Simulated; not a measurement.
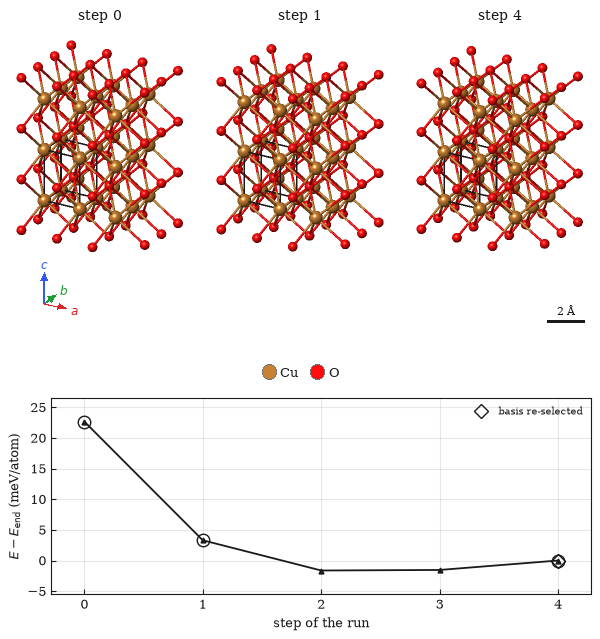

Frames of a relaxation of solid CuO (built on the tungsten carbide type) (coarse preliminary run), marked on the history of the run. Style: ball-and-stick. Shown: the cell of the calculation, repeated 2 × 2 × 2 with one cell outlined, slightly off an axis.

Case: tungsten carbide type (P-6m2, No. 187).

All numbers below come from an electronic-structure code, DFT PBE, scalar-relativistic, plane waves, PAW.

Input file:
```yaml
crystal:
  lattice:
    - [2.8912169321, 0.0, 0.0]
    - [-1.4456084661, 2.5038673111, 0.0]
    - [0.0, 0.0, 2.8199443722]
  atoms:
    - { symbol: Cu, position: [0.0, 0.0, 0.0], spin: 0.48 }
    - { symbol: O, position: [0.6666666667, 0.3333333333, 0.5], spin: 0.42 }
basis:
  ecutwfc: 420
kpoints:
  mp_grid: { grid: [6, 6, 6] }
hamiltonian:
  xc: pbe
scf:
  occupations: { method: gaussian, width: 0.1 }
  lower_state_search: "off"
output:
  forces: true
  stress: true
  eigenvalues: true
  populations: true
magnetization:
  spin_polarized: true
relax:
  adjacent_minimum: "off"
  f_tol: 0.04
  max_steps: 70
  cell: { stress_tol: 0.4 }
```

Command:
```bash
dft run input.yaml --threads 1 --pin off --max-ram 2560MiB --backend cpu --events-out ev --progress --plain --runs-dir out
```

**What happens along the run?**

After 3 accepted moves (4 points after the start) the energy has fallen by 22.7 meV per atom. All forces vanish by symmetry, so only the cell relaxes. Pressure: −7.87 GPa at the start and −0.20 GPa at the end. At 1 point the geometry stayed and the basis and grid were re-selected for the new cell (energy shift of 1.5 meV per atom at most each time). The atoms keep their places relative to the cell (all moves are under 0.005 Å). The drawn cell changes as follows: a = b 2.891 → 2.890 Å (0.0 %), c 2.820 → 2.696 Å (−4.4 %); the volume changes by −4.5 %. Near-neighbour distances that change, for instance: Cu1–O2 2.185 → 2.145 Å. Bond angles that change, for instance: O2–Cu1–O2 80.4° → 77.9°, Cu1–O2–Cu1 80.4° → 77.9°. The space group stays P-6m2 (No. 187). The run took 16 s on 1 thread of Arm Neoverse V1, with other jobs on the host, peak memory 0.28 GiB. Energy changes below include the shifts from bases selected anew. From step 0 to 1: volume −2.1 %, energy −19.4 meV per atom. From step 1 to 4: volume −2.5 %, energy −3.3 meV per atom.

| step | E − E(0), meV/atom | pressure, GPa | volume, Å³/atom | note |
| --- | --- | --- | --- | --- |
| 0 | 0.00 | -7.87 | 10.207 |  |
| 1 | -19.36 | -4.17 | 9.994 |  |
| 2 | -24.30 | 0.85 | 9.696 |  |
| 3 | -24.21 | -0.04 | 9.747 |  |
| 4 | -22.67 | -0.20 | 9.747 | same geometry, new basis |

Limits of the set-up: the k-point mesh may be coarse for a cell with partly filled bands.
